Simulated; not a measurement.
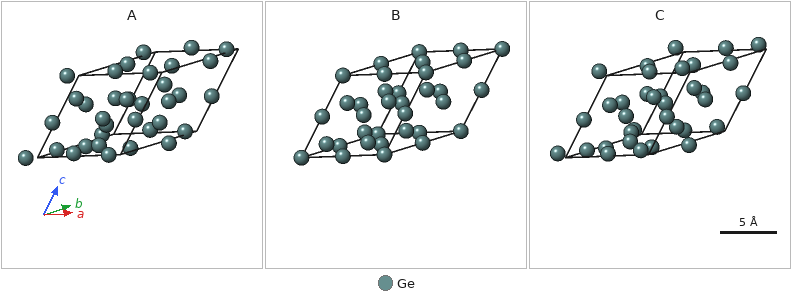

First-principles dynamics of a 16-atom cell of Ge, 202 fs long. The cell was cut from the diamond crystal. 3 frames in shuffled order; frame B is the first. A spheres-only model of the reduced simulation cell, seen from a free direction. Atoms are followed out of the cell. Lengths and directions refer to the drawn axes.

All numbers below come from DFT PBE-D3(BJ), scalar-relativistic, plane waves, PAW. Set-up: plane-wave cutoff 420 eV; k-point mesh 2 × 2 × 2; Fermi-Dirac smearing 0.36 eV; volume 1.15 times that of the reference cell; Langevin thermostat (NVT); set temperature 4200 K; time step 2.25 fs; friction 0.02 per fs.

Put the frames in order of time.

Answer. B, C, A, at 0 fs, 81 fs, 202 fs; the root-mean-square distance from the start grows as 0.00, 0.54, 1.06 Å. In the second half of the run the atoms are, in the root-mean-square, this far from where they began (common drift taken out): Ge 0.88 Å. That is a large part of the typical shortest distance between atoms in the first frame, about 2.6 Å and still growing: the atoms leave their places as in a liquid, so the crystal loses its order.

Limits of the set-up: the k-point mesh may be coarse for a cell with partly filled bands.

The run took 14 min on 2 threads of Intel(R) Xeon(R) Platinum 8488C (Sapphire Rapids), with other jobs on the host, peak memory 1.5 GiB.
